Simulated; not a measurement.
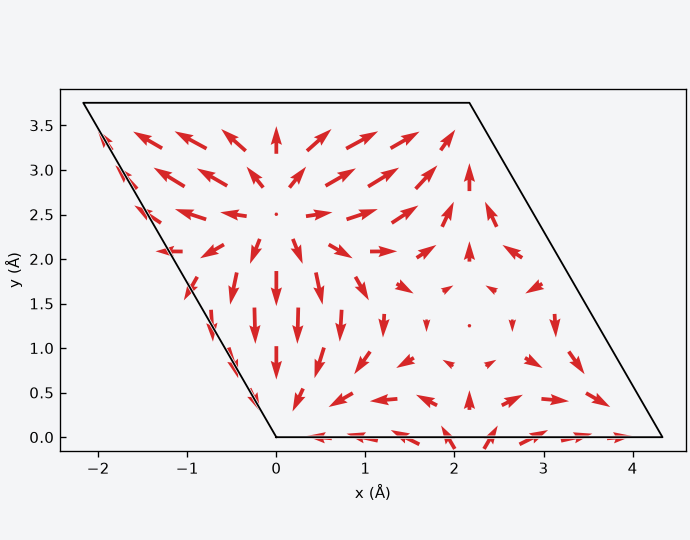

A bilayer of two InAs sheets of the honeycomb type (4 atoms in the cell). 
- The upper layer of a bilayer is slid over the lower one; relaxed at each slide: nothing; the origin of the map has As4 above In1; the distance between the facing planes is held at 3.74 Å.
- Places are given modulo a cell vector. The map is drawn in real space over the plane of the slide.
- The scan uses a 9 × 9 grid; 19 points were computed and 62 follow by symmetry.
- At a held distance the lowest stacking need not be the one that binds best once the distance relaxes.
- Theory: DFT PBE+D3(BJ), scalar-relativistic, plane waves, PAW. Settings: cutoff 420 eV, k-mesh 6×6×1, gaussian smearing 0.05 eV, no spin polarisation.

The picture shows arrows along the force (downhill), their lengths compressed, the outline of one cell of the plane.

Q: The arrows alone are given. Where is the energy lowest?

A: The arrows converge at (0/9, 0/9) of the cell vectors (read from the interpolated surface).

The energy map of the same scan:

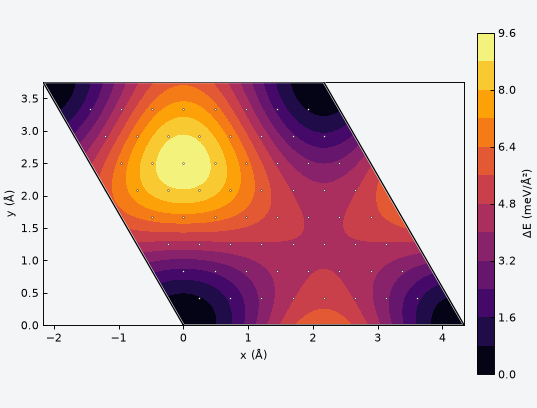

Energies are in meV/Å², from the lowest grid point; between grid points the surface is interpolated.

PAW datasets: the set soft_1.

Cost: the run behind this (4 atoms in its input) took 4.3 min of wall time on one thread of Arm Neoverse V2. Command: `dft run input.yaml --threads 1 --pin off --max-ram 3072MiB --backend cpu --events-out ev --progress --plain --runs-dir out`. The host was shared, so the time is rough. The program was a development build.
